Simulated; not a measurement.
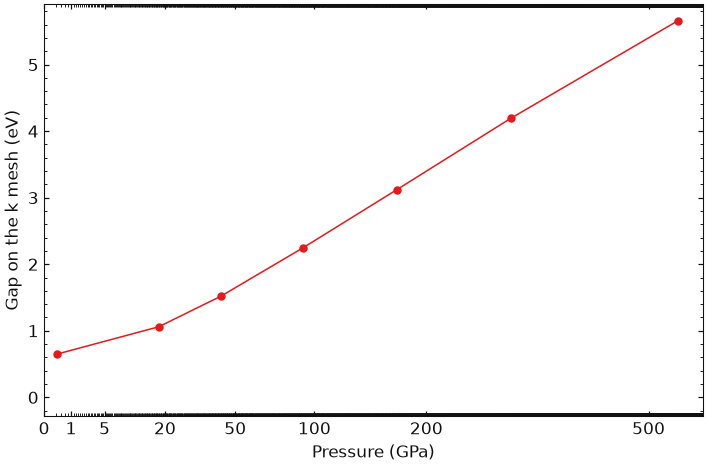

Smallest gap on the k mesh (the pressure axis goes as the square root).

System: rocksalt GaN, space group Fm-3m (No. 225), 2 atoms in the primitive cell; at the first point, cubic a = 4.181 Å, relaxed at zero pressure beforehand. The cell is squeezed uniformly and kept in this structure, whether or not it stays the stable one. Level of theory: LDA, all-electron LAPW, no spin polarisation, no spin-orbit coupling, 17×17×17 k mesh, Fermi-Dirac smearing of 0.1 eV.

### How does the gap change along the series?

The gap grows from 0.65 eV at 0.2 GPa to 5.66 eV at 550 GPa.

| pressure | gap (eV) | V/V0 |
| --- | --- | --- |
| 0.2 GPa | 0.65 | 1.00 |
| 18 GPa | 1.06 | 0.94 |
| 43 GPa | 1.52 | 0.88 |
| 92 GPa | 2.25 | 0.80 |
| 170 GPa | 3.12 | 0.72 |
| 298 GPa | 4.19 | 0.64 |
| 550 GPa | 5.66 | 0.55 |

LDA, GGA and most meta-GGA functionals understate gaps. The usual form of GaN is wurtzite. A mesh with an odd division misses points of the zone boundary, where band edges can lie.

Run times: 7 timed runs behind this (inputs of 2 atoms) needed 15 to 20 s of wall time each (median 18 s), on one thread of Intel Xeon Platinum 8488C (Sapphire Rapids). The hosts were shared with other jobs. The program was a development build.
